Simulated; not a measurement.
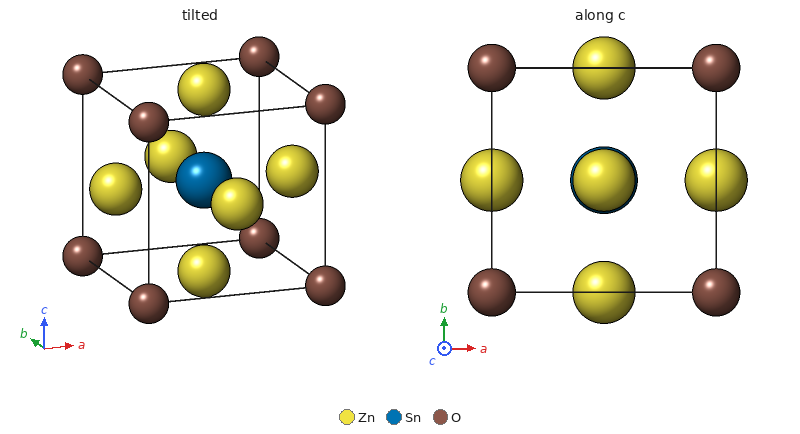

Crystal structure, spheres-only style, seen slightly off an axis and along the c axis. The frame is the conventional unit cell; atoms at its boundary are shown with their periodic copies. Cell: a = 5.08 Å, b = 5.08 Å, c = 5.08 Å, α = 90.00°, β = 90.00°, γ = 90.00°.

Its origin is a structure type filled with these elements by a generator (whether the compound takes this form wasn't checked). Earlier steps of the study may have refined or changed the cell and positions. It went into a calculation with the program.

**Notes on the structure:**

Composition: Zn3SnO. Its lattice is primitive cubic, its space group Pm-3m (No. 221). Among the common structure types it is cubic antiperovskite. One cell contains 3 Zn, 1 Sn, 1 O, 5 atoms in all.

Computed with an electronic-structure code, DFT PBE, scalar-relativistic, plane waves, PAW. Settings: a 420 eV plane-wave basis, k-point mesh 8×8×8, Gaussian smearing of 0.1 eV, no spin polarisation.

**What is the electronic character?**

No gap: in this calculation bands cross the Fermi level.

**State the Bader charges by element.**

Zn +0.36 e; Sn -0.17 e; O -0.91 e.

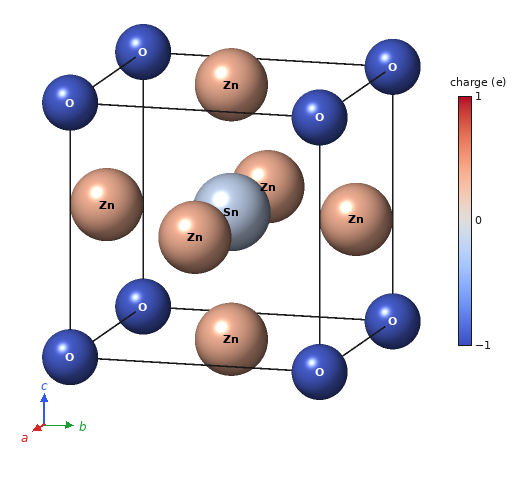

The atoms coloured by those charges. The run's cell of 5 atoms is drawn.

**Is the structure relaxed at this level of theory?**

Yes. All forces vanish to within 0.01 eV/Å. The pressure is 0.0 GPa, close to zero.

Cost: the PBE single point behind this (5 atoms in its input) took 2.1 min of wall time on one thread of AMD EPYC (Zen 3), with a peak memory of 0.56 GiB. Launch command: `dft run input.yaml --threads 1 --pin off --max-ram 2560MiB --backend cpu --events-out ev --progress --plain --runs-dir out`. The host was shared, so the time is rough. The program was a development build.
